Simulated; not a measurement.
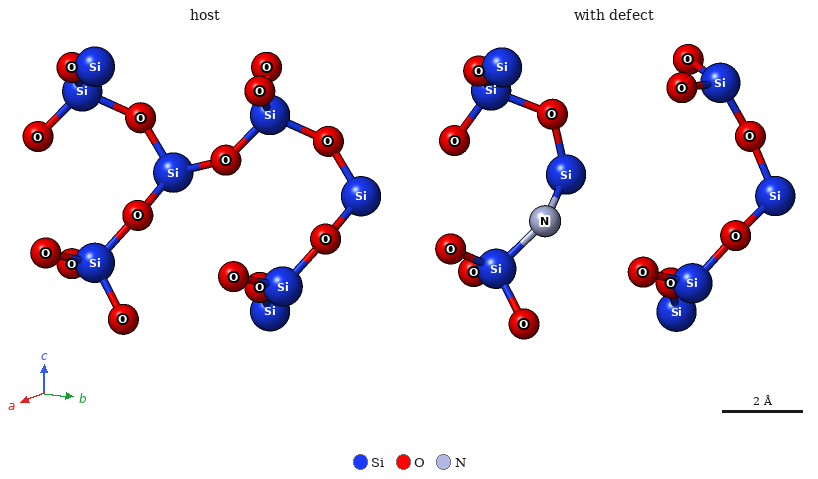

Left: perfect SiO2. Right: the same region with a pair of point defects, after relaxing the atoms in a supercell of 72 sites. A ball-and-stick model of the atoms within 4.6 Å of one point, in a slice 4.2 Å thick across the line of sight, seen from a free direction.

Method: DFT, PBEsol, PAW, plane waves. (plane-wave cutoff 420 eV; k-point mesh 1 × 1 × 1; mesh shifted by (0.25, 0.25, 0.25); collinear spin) Fermi-Dirac smearing of 0.01 eV. A uniform background neutralises the charged cell. The axes drawn are those of the host's conventional cell.

### What kind of defect was made?

An oxygen atom is replaced by nitrogen and an oxygen atom is taken out (a vacancy), the two sites 2.6 Å apart.

The charge state of the cell is +2.

### How does the lattice respond?

In the host the O atom has 2 Si at 1.62 Å; the N atom ends with 2 Si at 1.65 to 1.73 Å. Around the empty O site the host had 2 Si at 1.62 Å; after relaxation the nearest atoms are 1 Si at 2.17 Å, 2 O at 2.58 to 2.59 Å. Of the host's atoms, a silicon atom moves furthest from its site, by 1.38 Å. The N atom itself moves about 0.23 Å from where it was put, the exact value depending on how a shift of the host is counted. The cell's net moment is 1.00 μB.

Limits of the set-up: the cell is charged, on a uniform background, and energies carry no finite-size correction.

Cost: the PBEsol relaxation behind this (71 atoms in its input) took 16 s (wall time) on one NVIDIA GB200 GPU, with 8 threads of Arm Neoverse V2. The command was `dft run in.yaml --threads 8 --pin off --max-ram 118750MiB --runs-dir r --events-out ev --progress --plain --backend cuda --devices 0, --max-vram 170GiB`. The machine was shared with other jobs. The program was a development build.
